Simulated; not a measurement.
Run report: MoS₂, single-point calculation (part 2 of 2)

MoS₂ (3 atoms in the cell); DFT, HSE06, plane waves, PAW, no spin polarisation; cutoff 420 eV, 4×4×4 k-mesh, Fermi–Dirac smearing of 0.02 eV. The structure was built on a prototype by a generator. The geometry comes from this level: r2scan-rvv10.

Geometry of the input (Å; fractional positions):
```
1.5965  0.9218  6.0772
-1.5965  0.9218  6.0772
0.0000  -1.8435  6.0772
Mo 0.0000  0.0000  0.0000
S  0.2474  0.2474  0.2474
S  0.7526  0.7526  0.7526
```

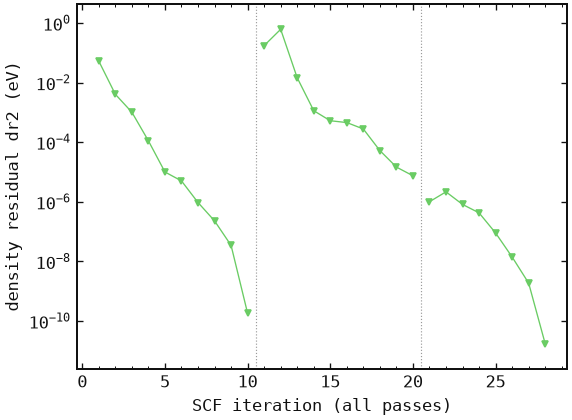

**Figure 1.** Convergence of the self-consistent field: density residual dr2 against the SCF iteration. The run starts with a semilocal functional; after that each stretch between dotted lines is one SCF of the hybrid functional between two exact rebuilds of the exchange operator by the outer loop. Early passes are stopped at a loose threshold. The passes take 10, 10 and 8 iterations.

```
hybrid outer 2: dexx = +2.243e-6 eV, tail = 1.78e-8 eV, Δε = 2.91e-3 eV (about 1.79e-4 eV left of the loop's levels), ΔF = 3.50e-3 eV/Å (tail 4.98e-4)
hybrid SCF converged: 2 outer / 18 inner (+10 warm-up), last move |dexx| = 2.24e-6 eV, tail = 1.78e-8 eV
Stability not checked: this state was not tested for a lower state beside it, because the functional holds exact exchange (a hybrid, or Hartree-Fock), whose exchange loop this test does not read (fock_operator; see scf.lower_state_search)
Free energy (F): -6764.592953 eV
Frozen-core exchange: fock
Harris-Foulkes:  -6764.592953 eV  (|F-HF|=1.64e-11)
Internal energy: -6764.587477 eV  (E = F + TS)
E sigma→0 (E₀):  -6764.590215 eV
Entropy (-TS):   -0.005476 eV (-1.825 meV/atom)
Fermi energy:    10.934416 eV
--- Per-component energies (eV) ---
  E_band       = -200.033443
  E_kinetic    = 653.522573
  E_local      = -1892.517010  (includes V_loc(G=0)·N_el)
  E_nonlocal   = 197.360239
  E_hartree    = 719.307662
  E_xc         = -303.173204
  E_vxc        = -322.742899  (∫ρ·V_xc dr)
  E_exx        = -64.083051  (= α·E_x^exact, valence–valence)
  E_paw        = -4413.917697  (= ΣΔE_a)
  E_vpaw       = -146.106027  (= ΣTr[D̂ρ^β])
  E_aug_tail   = 0.000046  (compensation charges beyond the density's cutoff)
  E_ewald      = -1660.461092
  E_core_change = -0.625942  (= ΣΔE_core)
  E_smearing   = -0.005476  (= −TS)
  E_closure    = -0.000000  (closes the sum)
  Σ components = -6764.592953   (vs F -6764.592953, Δ=0.00e0)
--- Forces (eV/Å), atoms counted from 1 ---
  atom   1  Mo    -0.00000000     0.00000000     0.00000000
  atom   2  S      0.00000000     0.00000000     0.73897201
  atom   3  S     -0.00000000    -0.00000000    -0.73897201
  max |Σ_I F_I| component: 1.11e-16 eV/Å
--- Stress (GPa, compression-positive) ---
        0.146364       0.000000       0.000000
        0.000000       0.146364       0.000000
        0.000000       0.000000      -3.786521
  P = ⅓ Tr σ = -1.1646 GPa (-11.646 kbar)
--- Band table (eV; the first three rows and the last of 13) ---
  k-point 0: bands = ["-55.1000", "-27.7010", "-27.6408", "-27.6408", "-5.9104", "-4.1369", "2.9392", "6.3583", "6.3583", "8.8940", "9.4337", "9.8257", "9.8257", "10.5872", "10.5872", "14.7339", "14.7339"]
  k-point 1: bands = ["-55.0783", "-27.8634", "-27.6933", "-27.6587", "-4.9387", "-3.9269", "4.0307", "5.2437", "6.0535", "6.5710", "8.4127", "8.5853", "9.1230", "11.7979", "12.0694", "14.4395", "14.5283"]
  k-point 2: bands = ["-55.0566", "-28.0778", "-27.7466", "-27.6145", "-4.1061", "-3.1192", "3.0920", "4.8876", "4.9317", "6.1252", "7.5095", "8.6894", "9.0832", "12.4098", "13.3960", "14.7387", "15.5978"]
  k-point 12: bands = ["-55.1000", "-27.7015", "-27.6409", "-27.6409", "-5.5502", "-4.6998", "4.2162", "6.3277", "6.3872", "6.3872", "9.8405", "9.8405", "10.4323", "10.4323", "10.7333", "14.9024", "14.9024"]
```

File rho_z.tsv:
```
# z_ang	rho[e/angstrom^3]
# format = dft-planar-average/11
# lattice	1.596530049	0.921757054	6.077231399
# lattice	-1.596530049	0.921757054	6.077231399
# lattice	0.000000000	-1.843514107	6.077231399
# sites	3
# site	42	0.000000000	0.000000000	0.000000000
# site	16	0.000000000	0.000000000	4.511008546
# site	16	0.000000000	0.000000000	13.720685649
0.000000	8.057600e-1
0.264612	7.924083e-1
0.529224	7.505000e-1
0.793836	6.790482e-1
1.058449	5.858758e-1
1.323061	4.885614e-1
1.587673	4.061825e-1
1.852285	3.497656e-1
2.116897	3.186727e-1
2.381509	3.041191e-1
2.646122	2.970506e-1
2.910734	2.932913e-1
3.175346	2.920647e-1
3.439958	2.932913e-1
3.704570	2.970506e-1
3.969182	3.041191e-1
4.233795	3.186727e-1
4.498407	3.497656e-1
4.763019	4.061825e-1
5.027631	4.885614e-1
5.292243	5.858758e-1
5.556855	6.790482e-1
5.821467	7.505000e-1
6.086080	7.924083e-1
```

File v_z.tsv:
```
# z_ang	v_es[eV]	v_tot[eV]
# format = dft-planar-average/11
# xc	hse06
# density_cutoff_ev	1680
# datasets	Mo=:simpson_from_first_knot:soft:fock:shift=0	S=:simpson_from_first_knot:soft:fock:shift=0
# lattice	1.596530049	0.921757054	6.077231399
# lattice	-1.596530049	0.921757054	6.077231399
# lattice	0.000000000	-1.843514107	6.077231399
# sites	3
# site	42	0.000000000	0.000000000	0.000000000
# site	16	0.000000000	0.000000000	4.511008546
# site	16	0.000000000	0.000000000	13.720685649
0.000000	3.696980e-1	-9.703735e0
0.264612	4.628690e-1	-9.564898e0
0.529224	7.938520e-1	-9.118107e0
0.793836	1.455673e0	-8.294907e0
1.058449	2.455508e0	-7.086005e0
1.323061	3.673933e0	-5.605905e0
1.587673	4.955135e0	-4.025097e0
1.852285	6.158610e0	-2.518506e0
2.116897	7.190686e0	-1.215157e0
2.381509	8.041964e0	-1.620393e-1
2.646122	8.754999e0	6.599107e-1
2.910734	9.284700e0	1.232132e0
3.175346	9.487562e0	1.446522e0
3.439958	9.284700e0	1.232132e0
3.704570	8.754999e0	6.599107e-1
3.969182	8.041964e0	-1.620393e-1
4.233795	7.190686e0	-1.215157e0
4.498407	6.158610e0	-2.518506e0
4.763019	4.955135e0	-4.025097e0
5.027631	3.673933e0	-5.605905e0
5.292243	2.455508e0	-7.086005e0
5.556855	1.455673e0	-8.294907e0
5.821467	7.938520e-1	-9.118107e0
6.086080	4.628690e-1	-9.564898e0
```

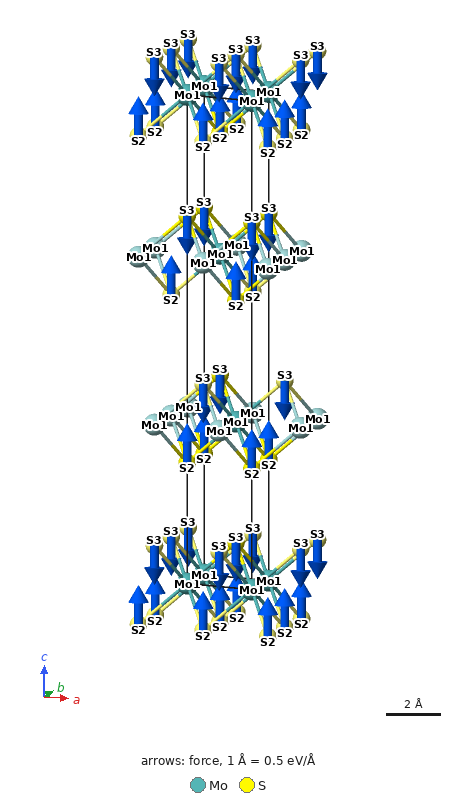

**Figure 2.** Forces on the atoms as blue arrows (ball-and-stick view of the cell 3 times as large as that of the calculation, set on its symmetry axes, seen slightly off an axis; neighbours outside the cell are drawn fainter; atoms are numbered from 1 in the order of the input). The largest act on S2, S3 (0.74 eV/Å). 

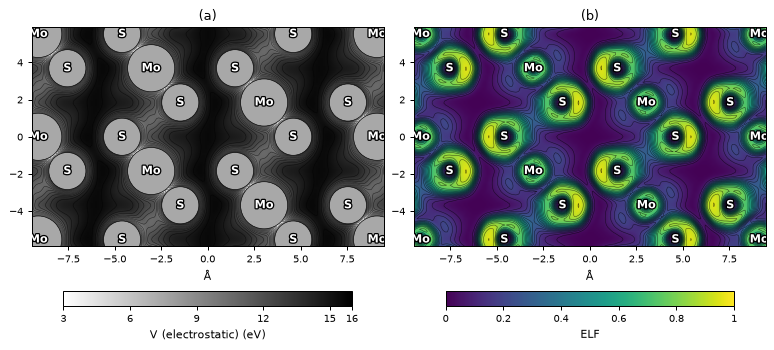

**Figure 3.** (a) electrostatic potential (local pseudopotential plus Hartree) felt by an electron; (b) electron localisation function on the (110) plane of the conventional cell. Grey discs, where drawn, cover atomic cores. The section cuts through Mo and S sites. Mo–S (2.42 Å): the ELF is about 0.40 at the midpoint. The strong features right at Mo lie inside the PAW spheres (semicore, d or f shells) and say nothing about bonding. Outside the cores the potential energy rises away from the atoms and is highest about 1.9 Å from the nearest atoms; outside the discs it spans about 12 eV, and its zero is arbitrary. The plotted fields are those of the smooth pseudo-waves, so they aren't physical inside the PAW spheres.

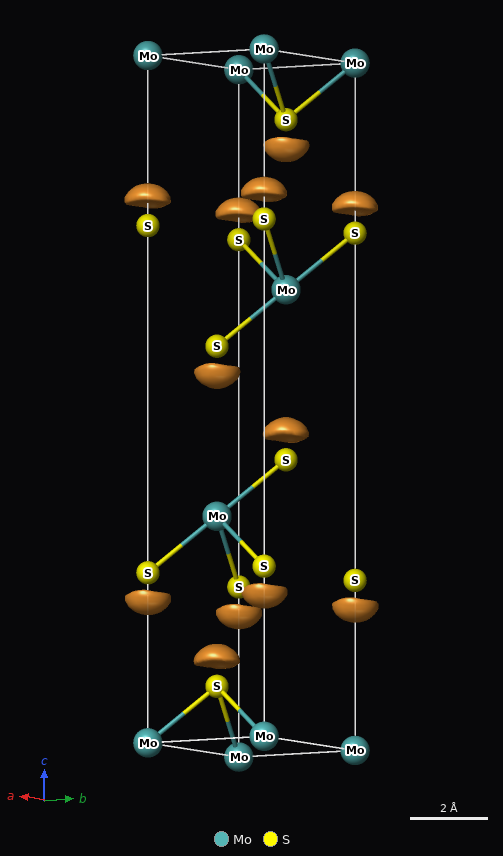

**Figure 4.** Isosurface of the electron localisation function at 0.9 (orange), seen at an oblique angle. Core shells and regions of very low density are left out. Sticks mark near contacts. The outline is the cell set on symmetry axes. Values along some short contacts: Mo–S (2.42 Å): the ELF is about 0.40 at the midpoint.

Summary:

| quantity | value |
| --- | --- |
| outcome | converged |
| space group (tolerance 0.01 Å) | R-3m (166) |
| electrons treated | 26 |
| free energy | −6764.5930 eV |
| Fermi energy | 10.934 eV |
| band gap | none (metallic) |
| pressure | −1.16 GPa |
| largest force (length of the vector) | 0.739 eV/Å |
| hardware | 4 threads of an x86-64 CPU, shared host |
| wall time | 22 s (CPU time 71 s) |
| peak memory | 0.86 GiB |

The program warns: the exchange loop's threshold is looser than advised for the stress; the SCF threshold is looser than advised for the printed stress. The k-point mesh may be coarse for a cell of this size, so the results may not be converged.
